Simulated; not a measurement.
System: KF (wurtzite type before relaxing), space group P6_3/mmc (No. 194), 4 atoms in the cell, relaxed with r2SCAN; a = 4.485 Å, c = 5.271 Å (hexagonal axes). Starting point: PBE, built-in PAW set, no spin polarisation, no spin-orbit coupling, 6×6×4 k mesh, 420 eV cutoff, fixed occupations. Many-body step: G0W0 with empty bands 274, screening cutoff 120 eV and frequency treatment contour deformation.

In PBE the smallest gap over these k points is 5.38 eV, with direct gaps of 5.38 eV at Γ, 7.30 eV at K and 7.34 eV at A.

### What does G0W0 give?

Over the k points that were corrected, the smallest gap goes from 5.38 eV in PBE (direct at Γ) to 8.73 eV in G0W0 (direct at Γ), a change of +3.35 eV (+62 %). Counted from the valence top, the lowest empty level moves by +3.35 eV at Γ, +3.55 eV at K and +3.48 eV at A; over the 21 points that were corrected the shifts run from +3.35 to +3.69 eV: a spread of 0.34 eV on a mean of 3.52 eV, so one scissor shift describes this level only roughly. Only two empty levels a point were corrected, so a higher one could drop under them. The quasiparticle weight (renormalisation factor) lies between 0.79 and 0.90 for the top filled and first empty levels.

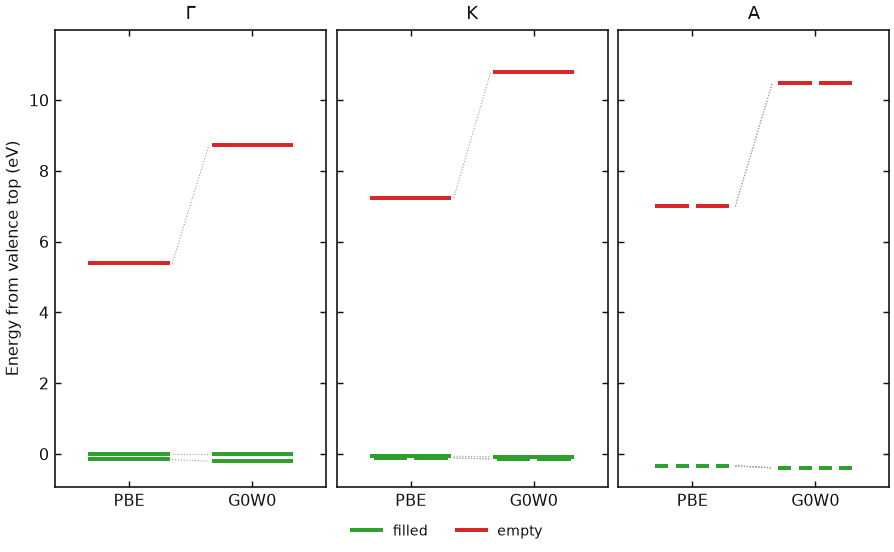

Levels at Γ, K and A in PBE and in G0W0, each set counted from its own valence top. Degenerate partners of corrected states are drawn at the same energy.

```csv
k point,PBE direct gap (eV),G0W0 direct gap (eV)
Γ,5.38,8.73
K,7.30,10.86
A,7.34,10.87
```

The usual form of KF is rocksalt. Bands, cutoffs and mesh are finite, so these values aren't at the basis limit.
